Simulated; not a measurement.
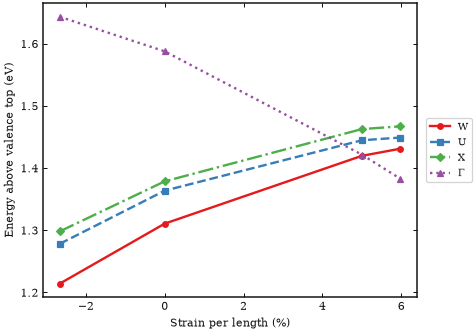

Lowest conduction level at each named k point, counted from the valence-band top at W. The names follow the standardised cell of this lattice; in reduced coordinates of the cell that was run, W is (−0.5, −0.25, 0.25), U is (−0.375, −0.375, 0.25) and X is (−0.5, −0.5, 0).

System: zincblende LaSb, space group F-43m, 2 atoms in the primitive cell, relaxed with r2SCAN; unstrained, cubic a = 7.274 Å. All lengths are scaled by the strain listed; symmetry fixes the atoms. Points keep the names and reduced coordinates of the unstrained primitive cell. PBE, built-in PAW set, no spin polarisation, no spin-orbit coupling, 6×6×6 k mesh, 420 eV cutoff.

Q: How does each level move from −2.66 % to +5.97 %?

A: W rises by 0.22 eV, U rises by 0.17 eV, X rises by 0.17 eV and Γ falls by 0.26 eV.

Q: How fast do the levels move with strain?

A: Straight lines through the points have slopes of +25 at W, +19 at U, +19 at X and −31 at Γ (meV for each 1 % of strain).

The values:
| strain | W (eV) | U (eV) | X (eV) | Γ (eV) |
| --- | --- | --- | --- | --- |
| −2.66 % | 1.21 | 1.28 | 1.30 | 1.64 |
| 0 % | 1.31 | 1.36 | 1.38 | 1.59 |
| +5 % | 1.42 | 1.44 | 1.46 | 1.42 |
| +5.97 % | 1.43 | 1.45 | 1.47 | 1.38 |

Spin-orbit coupling is left out, which matters for La and Sb. Semilocal functionals put the empty 4f levels of La too low. LDA, GGA and most meta-GGA functionals understate gaps. The usual form of LaSb is rocksalt.

Cost: 4 timed runs behind this (PBE single point; inputs of 2 atoms) took 1.2 to 2.2 s of wall time each, on 4 threads of various AMD EPYC, Arm Neoverse and Intel Xeon processors. Launch command of the longest: `dft run input.yaml --threads 4 --pin off --max-ram 4608MiB --backend cpu --events-out ev --progress --plain --runs-dir out`. The hosts were shared with other jobs. The program was a development build.
